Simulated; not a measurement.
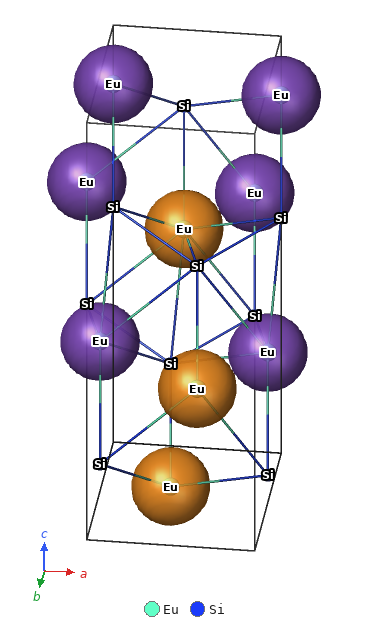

Figure 1: EuSi. Isosurfaces of the spin density at +0.2 (orange) and −0.2 e/Å³ (purple), seen at an oblique angle. Sticks mark near contacts.

Space group Cmcm; started from the CrB prototype, which need not be the ambient phase; Hubbard U of 6 eV on Eu f only; spin-polarised.

Theory: DFT PBE+U, scalar-relativistic, plane waves, PAW.

Core electrons are frozen (PAW), and the valence fields are smoothed inside the atomic spheres.

### Where is the spin, and how is it ordered?

The spin density sits on Eu: +6.9 μB (×2) and −6.9 μB (×2) in one cell of 8 atoms: antiferromagnetic in this solution, which needn't be the ground state, with every nearest magnetic neighbour opposed. The cell of the calculation (4 atoms) carries 0.0 μB of net spin moment.

The PBE+U single point behind this (4 atoms in its input) took 56 s on 2 threads of Arm Neoverse V1, with a peak memory of 0.94 GiB. The host was shared, so the time is rough. The program was a development build.
